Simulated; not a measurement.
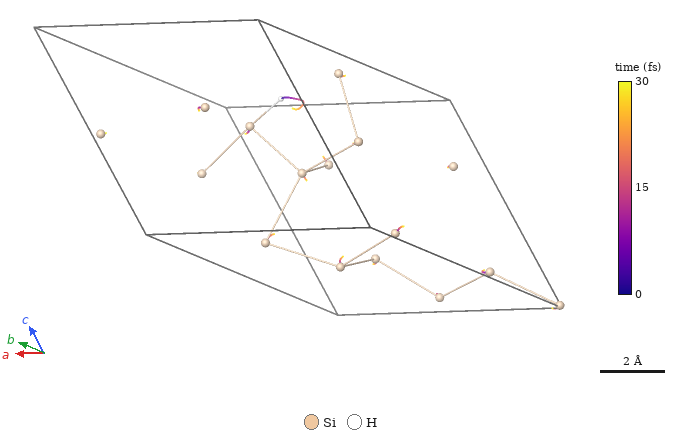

Molecular dynamics of Si with an interstitial H (17 atoms in the cell), 30 fs long. It starts from the last geometry of an earlier run, with fresh velocities. Lines trace each atom's path, coloured by time; spheres stand at the starting positions. Seen from a free direction in the reduced simulation cell.

Computed with DFT PBE-D3(BJ), scalar-relativistic, plane waves, PAW. Settings: plane-wave cutoff 420 eV; k-point mesh 2 × 2 × 2; Fermi-Dirac smearing 0.02 eV; spin collinear; constant energy (NVE); velocities drawn for 2100 K; time step 0.5 fs.

What do the traces tell about the motion?

Answer. Root-mean-square distances from the starting positions over the second half, with the common drift of all atoms taken out: H 1.87 Å, Si 0.26 Å. The run lasts only 30 fs, too short to tell vibration from diffusion. Bond changes: one H–Si bond forms at about 11 fs. The total energy stays between −0.023 and 0.049 meV per atom of its start. A straight-line fit has a slope that amounts to +0.029 meV per atom over 30 fs (under 0.1 % of the mean kinetic energy), and the ripple about it is under 0.1 % of the kinetic energy's fluctuation. With a drift under 2 % and a ripple under 7 %, the integration is accurate.

Limits of the set-up: the k-point mesh may be coarse for a cell with partly filled bands; the periodic images lie only 7.7 Å apart, so the values are limited by the cell's size.

The run took about 11 core-minutes on a shared host.
